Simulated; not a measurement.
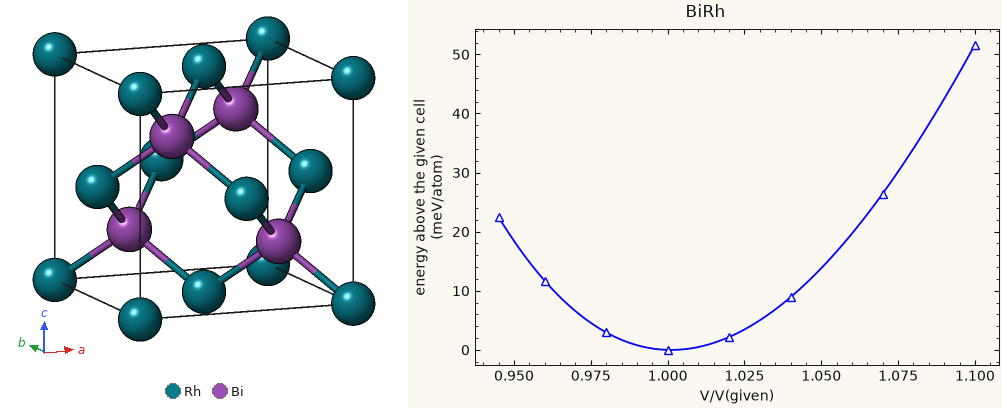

The figure shows the energy above the given cell against V/V(given) for BiRh, space group F-43m (No. 216) (cell built by us, not taken from a database). The conventional cell is drawn beside the plot.

Starting cell:
```
CELL_PARAMETERS angstrom
0.00000 3.05236 3.05236
3.05236 0.00000 3.05236
3.05236 3.05236 0.00000
ATOMIC_POSITIONS crystal
Rh 0.00000 0.00000 0.00000
Bi 0.25000 0.25000 0.25000
```

Calculation: plane-wave density functional theory, PAW datasets, Gaussian smearing 0.05 eV: equation of state, the given cell scaled in volume with shape and atoms relaxed at each volume (as far as symmetry leaves them free); third-order Birch-Murnaghan fit. Level: PBE, no spin polarisation.

```csv
setting,value
PAW set,soft_2
wave cutoff,420 eV
k mesh,10×10×10
symmetry use,detected
```

V(given) is 28.44 Å³/atom.

This calculation gives: equilibrium volume 28.47 Å³/atom and bulk modulus 71.8 GPa.

Now the level changes from PBE to r2SCAN, each curve being scaled from that level's own relaxed cell. The second calculation uses wave cutoff 500.0 eV. Predict the effect.

The equilibrium volume falls from 28.47 to 27.62 Å³/atom (−3.0 %) and the bulk modulus rises from 71.8 to 81.5 GPa (+14 %).

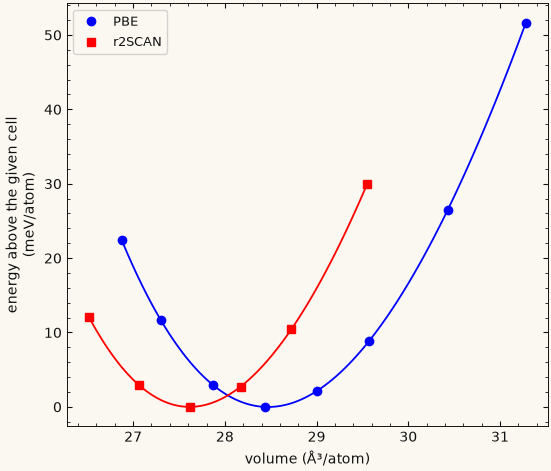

The two results together.

V0 and the bulk modulus come from third-order Birch–Murnaghan fits.

Wall time of the runs with 2 atoms in the input, where recorded: PBE single point (8 runs), 1.9 to 19 s each on 2 threads of Arm Neoverse V2; r2SCAN single point (6 runs), 6.3 to 44 s each on 2 threads of Arm Neoverse V1. The times give a sense of scale, and aren't a controlled comparison. The hosts were shared, and the program was a development build.
